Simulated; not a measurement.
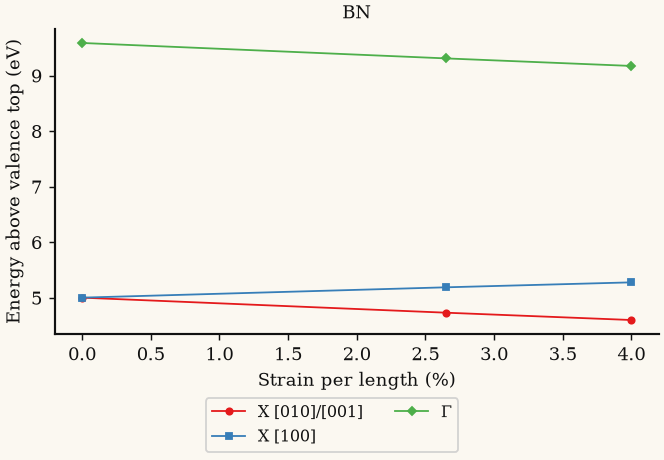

Lowest conduction level at each named k point, counted from the valence-band top at Γ.

System: zincblende BN, space group F-43m (No. 216), 2 atoms in the primitive cell, relaxed with r2SCAN; unstrained, cubic a = 3.610 Å. The cell is strained along x with the other two lengths held; symmetry fixes the atoms. Points keep the names of the unstrained cell; those that the strain makes unlike carry their directions on the cubic axes x, y, z. Method: r2SCAN, built-in PAW set, no spin polarisation, no spin-orbit coupling, 12×12×12 k mesh, 500 eV cutoff, fixed occupations.

How does the strain split the X points of the conduction band?

Unstrained, the X points are equivalent. At +4 % the lowest conduction level is 4.60 eV at X [010]/[001] and 5.28 eV at X [100] above the valence top, a splitting of 0.68 eV, or 169 meV for each 1 % of strain on average.

The values:
```
 strain  X [010]/[001] (eV)  X [100] (eV)  Γ (eV)
    0 %                5.00          5.00    9.59
+2.65 %                4.73          5.19    9.31
   +4 %                4.60          5.28    9.17
```

The strain splits the threefold valence top at Γ, and levels count from its highest part. The PAW data sets were made with another functional. LDA, GGA and most meta-GGA functionals understate gaps. The usual form of BN is layered hexagonal.

Cost: 3 timed runs behind this (r2SCAN single point; inputs of 2 atoms) took 1.9 to 4.9 s of wall time each, on 4 threads of Intel Xeon at 2.5 GHz (Skylake/Cascade Lake), where recorded. Launch command of the longest: `dft run input.yaml --threads 4 --pin off --max-ram 4608MiB --backend cpu --events-out ev --progress --plain --runs-dir out`. Some hosts were shared with other jobs. The program was a development build.
